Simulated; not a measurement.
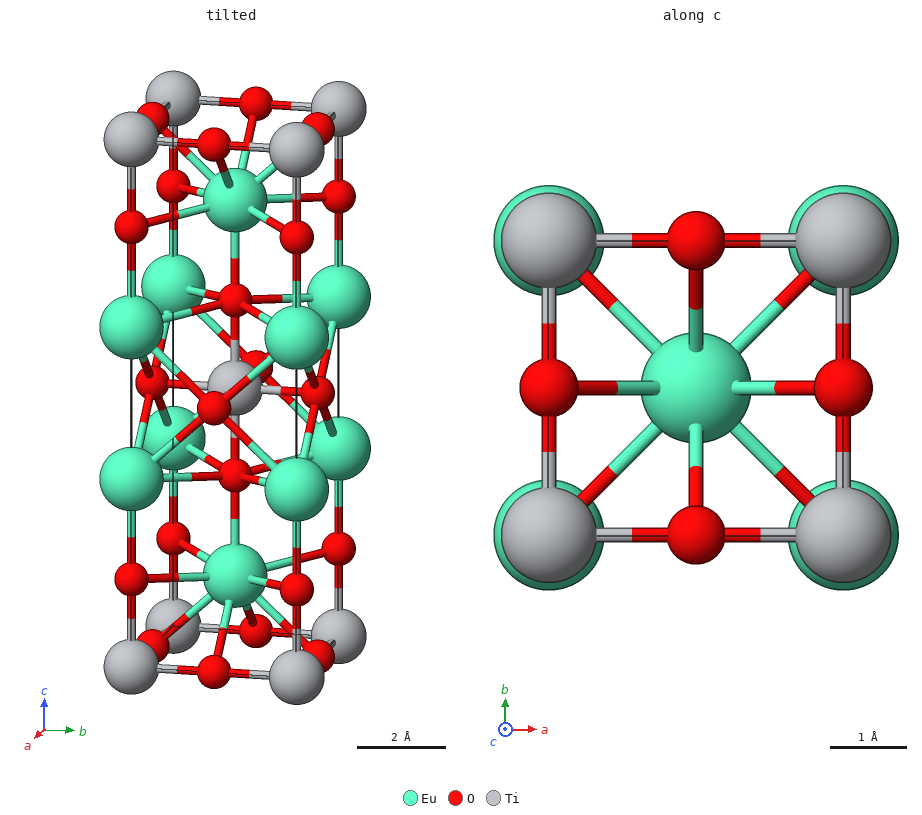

An orthographic ball-and-stick view of the structure, slightly off an axis and along the c axis. The parallelepiped is the conventional unit cell. Cell: a = 3.89 Å, b = 3.89 Å, c = 12.41 Å, α = 90.00°, β = 90.00°, γ = 90.00°.

The picture shows a generated cell, made by putting these elements into a known structure type (the compound may or may not exist in this form); the geometry isn't optimised. It was run through an electronic-structure code as a DFT input.

In words:

Formula: Eu₂TiO₄. It is body-centred tetragonal, space group I4/mmm (No. 139). In terms of structure types, this is K₂NiF₄ type. The cell has 14 atoms, namely 4 Eu, 2 Ti, 8 O. The neighbours of Eu are nine O at about 2.4 to 2.8 Å. Ti is coordinated by six O in an octahedral arrangement at about 1.9 to 2.1 Å. O takes two kinds of site: 4c with four Eu and two Ti in a distorted octahedral arrangement (about 2.6 Å to Eu, 1.9 Å to Ti); 4e with five Eu and one Ti in a distorted octahedral arrangement (about 2.4 to 2.8 Å to Eu, 2.1 Å to Ti). The bonds build a three-dimensional framework.

Run with DFT, PAW plane waves, PBE with on-site terms and these settings: 420 eV cutoff, k-points about 0.34 Å⁻¹ apart, Fermi-Dirac smearing of 0.1 eV, 14 % on-site exact exchange on Eu f, 14 % on-site exact exchange on Ti d, collinear spins.

Which atoms carry magnetic moments in this run, and how do they order?

The state reached is ferromagnetic. Sizes: Eu 6.5 μB; net moment 13.9 μB in the run's cell of 7 atoms.

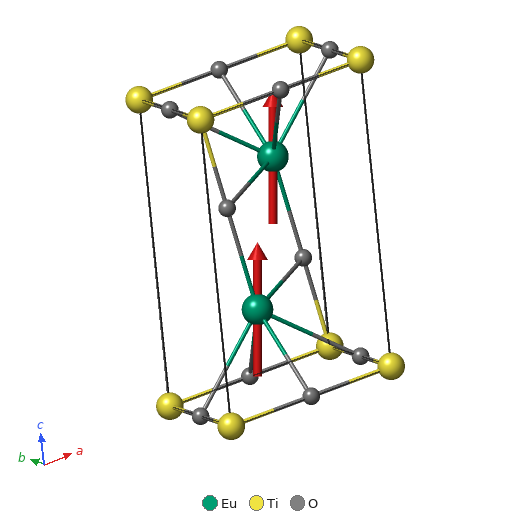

Site moments above 0.25 μB as arrows, small induced ones on non-metal atoms left out (red along the largest or up, blue against, purple across). The run's cell of 7 atoms is drawn, so axes and origin can differ from the first picture.

What does the calculation say: metal or gapped?

A metal: bands cross the Fermi level.

What net charge does each kind of atom have (Bader)?

Eu +1.63 e; Ti +2.18 e; O -1.38 to -1.33 e.

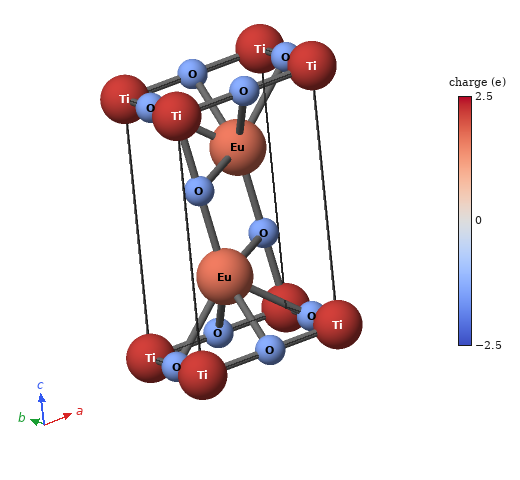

The atoms coloured by those charges. The run's cell of 7 atoms is drawn, so axes and origin can differ from the first picture.

Are forces and stress small enough to call this relaxed?

No. The largest force is 0.19 eV/Å, on O. The pressure is 2.5 GPa, so the cell would expand.

Cost: the run behind this (7 atoms in its input) took 3.1 min on one thread (processor not recorded). The command was `dft run input.yaml --threads 1 --pin off --max-ram 2560MiB --backend cpu --events-out ev --progress --plain --runs-dir out`. The program was a development build.
